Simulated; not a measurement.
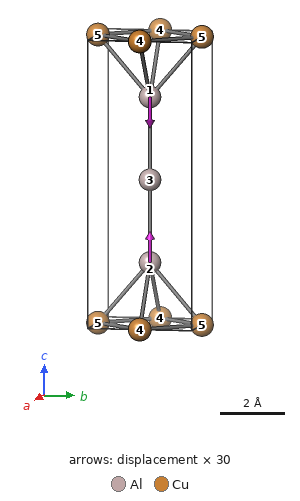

This is a relaxation of a crystal of Al3Cu2 (a generated structure, set up in P4/mmm) (coarse preliminary run). The starting structure is drawn; purple arrows show the displacements (the part carried along by the change of the cell is left out), 30 times their true length.

The picture is a ball-and-stick view of the cell of the calculation, seen slightly off an axis.

Level of theory: DFT PBE, scalar-relativistic, plane waves, PAW. Settings: plane-wave cutoff 420 eV; k-point mesh 6 × 6 × 2; occupations gaussian; smearing width 0.1 eV; no spin polarisation; cell and atoms relaxed; force threshold 0.04 eV/Å; at most 70 steps.

Question: Atoms of which element are displaced furthest, and by how much?

Answer: Aluminium: up to 0.034 Å, against 0.000 Å for copper.

Question: What did the optimiser do to the structure, and how much energy did it gain?

Answer: The largest moves relative to the cell, 0.034 Å, are those of Al1 and Al2. Al2 goes along +c. Cu stays in place. The volume changes by −1.4 %, with a = b 3.314 → 3.307 Å (−0.2 %), c 9.064 → 8.976 Å (−1.0 %). Some distances before and after: Al1–Al3 2.605 → 2.546 Å, Al1–Cu4 2.542 → 2.551 Å, Cu4–Cu5 2.343 → 2.339 Å. The space group stays P4/mmm (No. 123). After 1 accepted move (2 points after the start) the energy has fallen by 3.7 meV per atom. The largest force component goes from 0.37 to 0.036 eV/Å. Pressure: −0.52 GPa at the start and 0.01 GPa at the end. At 1 point the geometry stayed and the basis and grid were re-selected for the new cell (energy shift of 0.1 meV per atom at most each time). Cost: 9.1 s on 1 thread of Arm Neoverse V2, on a shared host, peak memory 0.36 GiB.
